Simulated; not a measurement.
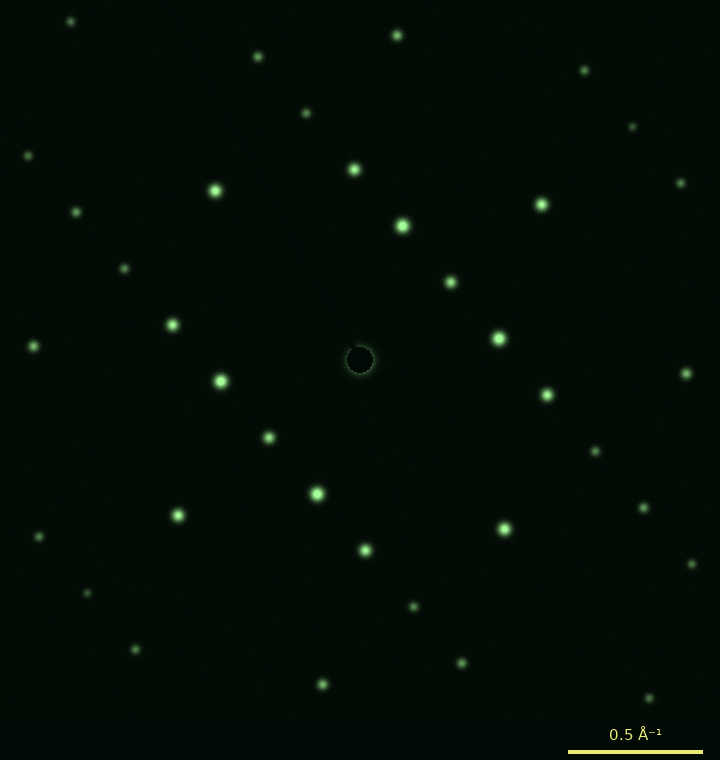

Kinematic zone-axis pattern, calculated for 200 keV electrons with B = 1 Å².

It belongs to Cr, space group P6/mmm (No. 191), a = 4.152 Å, c = 2.230 Å (hexagonal axes). Structure: the geometry relaxed with DFT, LDA (PW92), plane waves (420 eV) with PAW, scalar-relativistic; the starting structure was generated, so it need not be a known form of this composition.

Q: Which low-index zone axis gives this pattern?

A: The spots form a rectangular net whose two shortest vectors correspond to d = 3.60 Å and 2.23 Å, 90.0° apart. They index as 0 1 0 (itself too weak to see) and 0 0 1, so the zone axis is [100] (or an equivalent direction of <100>).

Q: Which reflections of this zone are missing, and why?

A: Reflections such as 0 1 0, 0 2 0, 0 1 -2 are allowed by the space group alone, but for these atoms absent or too weak to see.

The run behind this (3 atoms in its input) took 16 s of wall time on 2 threads of Arm Neoverse V2. The host was shared, so the time is rough. The program was a development build.
